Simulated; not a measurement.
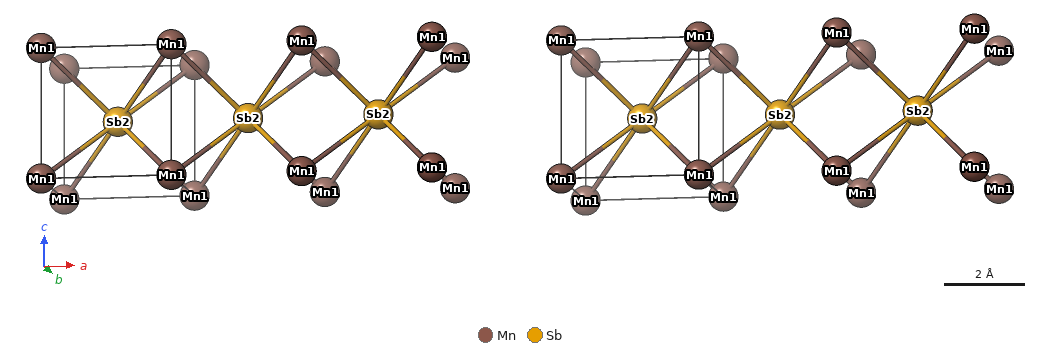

Two geometries of solid MnSb (built on the caesium chloride_221 type) (coarse preliminary run), drawn at one scale. One is the start of a relaxation, the other its converged end. Style: ball-and-stick. Shown: the cell of the calculation, repeated 3 × 1 × 1 with one cell outlined, from a free direction.

Method: DFT PBE, scalar-relativistic, plane waves, PAW. Settings: plane-wave cutoff 420 eV; k-point mesh 6 × 6 × 6; occupations gaussian; smearing width 0.1 eV; collinear spin; cell and atoms relaxed; force threshold 0.04 eV/Å; at most 70 steps.

**Which geometry has the lower energy?**

The left one is the relaxed one. Case: caesium chloride type (Pm-3m, No. 221). After 3 accepted moves (5 points after the start) the energy has fallen by 72.2 meV per atom. All forces vanish by symmetry, so only the cell relaxes. The pressure goes from −4.93 to 0.12 GPa. The line search rejected the trial step at point 2 of the run, counted from 0. At 1 point the geometry stayed and the basis and grid were re-selected for the new cell (energy shift of 1.0 meV per atom at most each time). The atoms keep their places relative to the cell (all moves are under 0.005 Å). The volume changes by −15.4 %, with a = b = c 3.538 → 3.346 Å (−5.4 %). Among the contacts that change: Mn1–Sb2 3.064 → 2.898 Å. The space group stays Pm-3m (No. 221).

Timing: a run of the PBE cell relaxation behind this (2 atoms in its input) needed 16 s of wall time on one thread of Arm Neoverse V2, with a peak memory of 0.32 GiB. Launch command: `dft run input.yaml --threads 1 --pin off --max-ram 2560MiB --backend cpu --events-out ev --progress --plain --runs-dir out`. The host was shared, and the program was a development build.
